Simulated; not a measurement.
Consider Ta.

```
Ta
1.0
     5.93392    0.00000    0.00000
     0.00000    5.93392    0.00000
     0.00000    0.00000    5.93392
Ta
8
Direct
  0.75000 0.25000 0.25000
  0.25000 0.75000 0.25000
  0.25000 0.25000 0.75000
  0.75000 0.75000 0.75000
  0.50000 0.00000 0.00000
  0.00000 0.50000 0.00000
  0.00000 0.00000 0.50000
  0.50000 0.50000 0.50000
```

Space group Fd-3m; set up as Ta, diamond; a generated structure, not necessarily the stable one.

Theory: DFT, LDA (PW92), plane waves (420 eV) with PAW, fully relativistic with spin-orbit coupling.

What can the converged valence pseudo-density and electron localisation function tell about the bonding?

Answer. Ta–Ta (2.57 Å): ρ at the midpoint is about 0.53 e/Å³; the ELF is about 0.40 at the midpoint.

Metal or insulator at this level of theory?

Answer. It has no gap at the Fermi level at this level of theory.

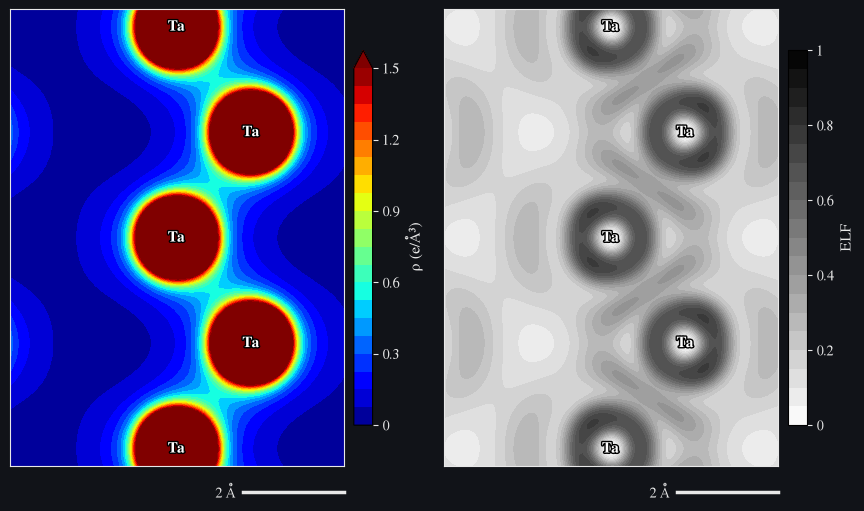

Computed valence pseudo-density and electron localisation function on the (101) plane of the conventional cell, in this order. 

The density is the valence pseudo-density of a PAW calculation; it isn't the true density close to the nuclei.

Time and hardware: the run behind this (2 atoms in its input) took 5.5 s (wall time) on 2 threads of Arm Neoverse V2. The command was `dft run input.yaml --threads 2 --pin off --max-ram 5120MiB --backend cpu --events-out ev --progress --plain --runs-dir out`. The host was shared, and the program was a development build.
